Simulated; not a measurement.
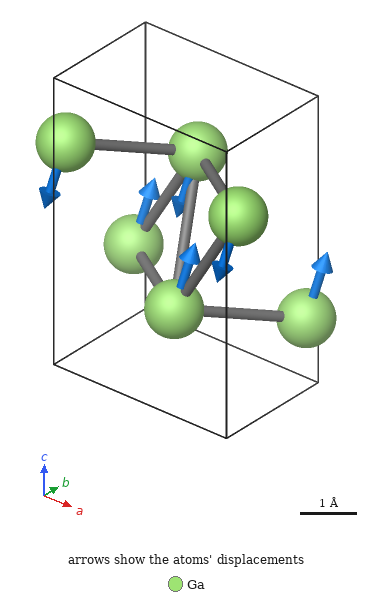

One vibrational mode of crystalline Ga (a generated structure) at the zone centre. Displacements are drawn as blue arrows; their common scale and sign are arbitrary. A ball-and-stick model of the conventional cell (2 times the calculation's cell), seen slightly off an axis. Lengths and directions refer to the drawn axes.

All numbers below come from DFT PBE, scalar-relativistic, plane waves, PAW.

Input
```yaml
crystal:
  lattice:
    - [1.7460133262, -2.187652416, -0.0199127541]
    - [1.7460133262, 2.187652416, -0.0199127541]
    - [-1.5293826358, 0.0, 5.0634812114]
  atoms:
    - { symbol: Ga, position: [0.8710611286, 0.1289388714, 0.75] }
    - { symbol: Ga, position: [0.1289388714, 0.8710611286, 0.25] }
basis:
  ecutwfc: 420
kpoints:
  mp_grid: { grid: [20, 20, 12] }
hamiltonian:
  xc: pbe
scf:
  occupations: { method: fermi_dirac, width: 0.15 }
output:
  eigenvalues: true
phonons:
  method: dfpt
  eigenvectors: true
```

Command:
```bash
dft run input.yaml --threads 1 --pin off --max-ram 2560MiB --backend cpu --events-out ev --progress --plain --runs-dir out
```

The frequencies depend somewhat on the k-mesh and the smearing.

Q: Give the symmetry, activity and frequency of this mode.

A: This is the B_g mode at 156 cm⁻¹, the highest optical level, Raman-active by symmetry. All motion is along [1 0 2]; atoms of one kind move against one another, with no net shift of their sublattice.

The PBE phonon run behind this took 7.8 min (wall time) on one thread of Arm Neoverse V1, with a peak memory of 2 GiB. The host was shared with other jobs. The program was a development build.
